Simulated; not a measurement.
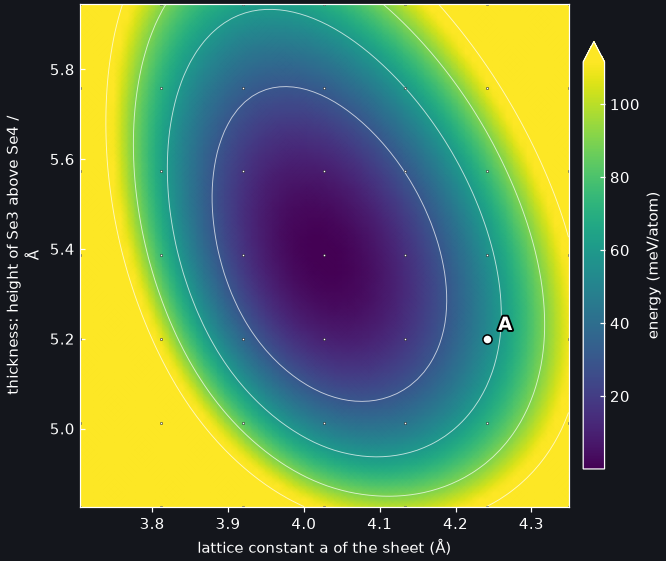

A two-dimensional sheet of InSe of the M2X2 type (4 atoms in the cell). The lattice constant and the thickness of a sheet are varied, nothing relaxed. First axis: lattice constant a of the sheet (both vectors scaled alike). Second axis: thickness: height of Se3 above Se4, all heights scaled alike. The scan uses a 7 × 7 grid. Points are written as (first, second). Energies: meV/atom, counted from the lowest grid point. These are results of an electronic-structure code, DFT PBE+D3(BJ), scalar-relativistic, plane waves, PAW, not measurements. Settings: cutoff 420 eV, k-mesh 9×9×1, gaussian smearing 0.02 eV, no spin polarisation.

Drawn: a smooth colour map with a few white contour lines, dots at the grid points, one colour for all values above the top of the scale, the point A. Between grid points the surface is interpolated.

Q: Is A at rest? If not, where is it pushed?

A: A, at (4.242 Å, 5.199 Å), is not a stationary point. The computed force is 430 meV/atom for each Å towards smaller values of the first coordinate and 38 meV/atom for each Å towards larger values of the second coordinate.

PAW datasets: the set soft_1.

Run time: the run behind this (4 atoms in its input) needed 18 min (wall time) on 2 threads of Arm Neoverse N1. Launch command: `dft run input.yaml --threads 2 --pin off --max-ram 6144MiB --backend cpu --events-out ev --progress --plain --runs-dir out`. The host was shared, so the time is rough. The program was a development build.
